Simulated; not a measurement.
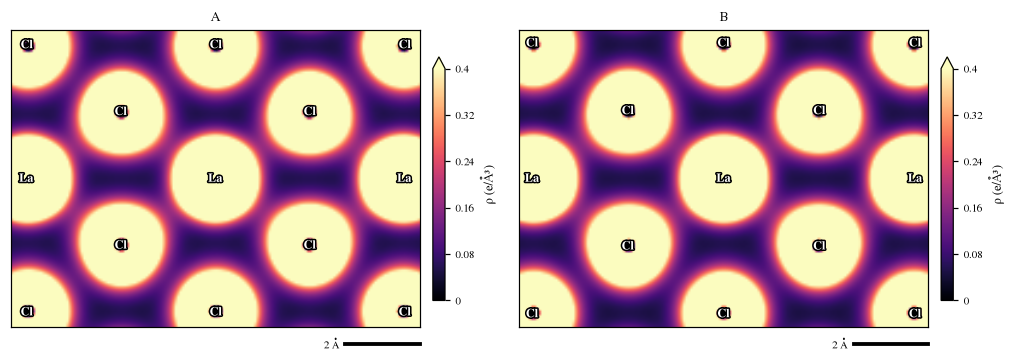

LaCl$_{3}$. The valence charge density (pseudo) of two cells that differ in size, on the (011̄) plane of each (indices in the axes of the calculation cell), at one length scale and on one colour scale; one has 22.7 and the other 23.6 Å³ an atom.

Started from the BiF3 prototype, which need not be the ambient phase.

Method: DFT PBE, scalar-relativistic, plane waves, PAW.

Core electrons are frozen (PAW), and the valence fields are smoothed inside the atomic spheres.

Which is the denser cell? Describe the effect of the change.

Answer. Panel A is the smaller cell, by 4 % in volume. From the larger cell to the smaller, La–Cl goes from 3.13 to 3.09 Å, and the density at its midpoint from 0.16 to 0.17 e/Å³; the pressure goes from −2.1 to 0.0 GPa; the Kohn–Sham gap goes from 2.2 eV to 2.4 eV.

Time and hardware: of two timed runs behind this (PBE single point; inputs of 4 atoms), the shorter took 3 s of wall time and the longer 10 s, on 2 threads of Arm Neoverse V2. The hosts were shared with other jobs. The program was a development build.
